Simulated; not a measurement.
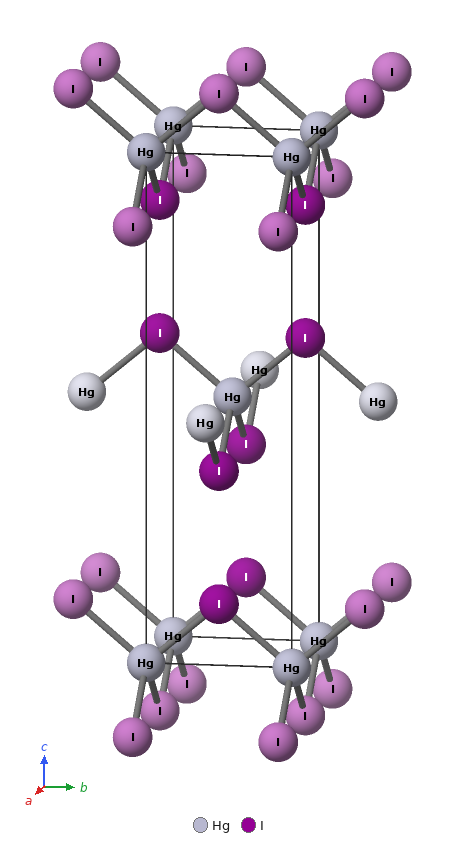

The crystal in a ball-and-stick representation, seen slightly off an axis. Lines trace the edges of the conventional unit cell. Bonded atoms from the next cells complete the picture, in fainter colours.

HgI₂, space group I-4m2 (No. 119), a = 4.343 Å, b = 4.343 Å, c = 15.223 Å, α = 90.00°, β = 90.00°, γ = 90.00°. Provenance: a structure type filled with these elements by a generator (whether the compound takes this form wasn't checked). Earlier steps of the study, as a rule a relaxation of our own, may have changed the cell and positions, so they can lie some per cent off the listed ones. It was run through an electronic-structure code as a DFT input.

This one geometry was computed with an electronic-structure code (DFT, plane waves, PAW) at three levels of theory: r2SCAN, PBE+D3(BJ) with spin-orbit coupling and PBE+D3(BJ).

> How does the band gap change with the level of theory?

PBE+D3(BJ) with spin-orbit coupling: a gap of 1.16 eV, indirect; PBE+D3(BJ): a gap of 1.43 eV, indirect; r2SCAN: a gap of 1.79 eV, indirect.

> Collect the results in a table.

| level | cutoff (eV) | k-mesh of the run's cell | gap (eV) | pressure (GPa) |
| --- | --- | --- | --- | --- |
| r2SCAN | 500 | 10×10×10 | 1.79 | 0.2 |
| PBE+D3(BJ) with spin-orbit coupling | 420 | 10×10×10 | 1.16 | -0.1 |
| PBE+D3(BJ) | 420 | 10×10×10 | 1.43 | 0.0 |

Gaps are taken on the k-mesh or band path of each run.

Wall-clock times with 3 atoms in the input: PBE+D3(BJ) single point, 89 s; r2SCAN single point, 2.5 min; PBE+D3(BJ) single point with spin-orbit coupling, 3 min. They ran on one thread of AMD EPYC 9R45 (Zen 5). The times give a sense of scale, and aren't a controlled comparison. The hosts were shared, and the program was a development build.
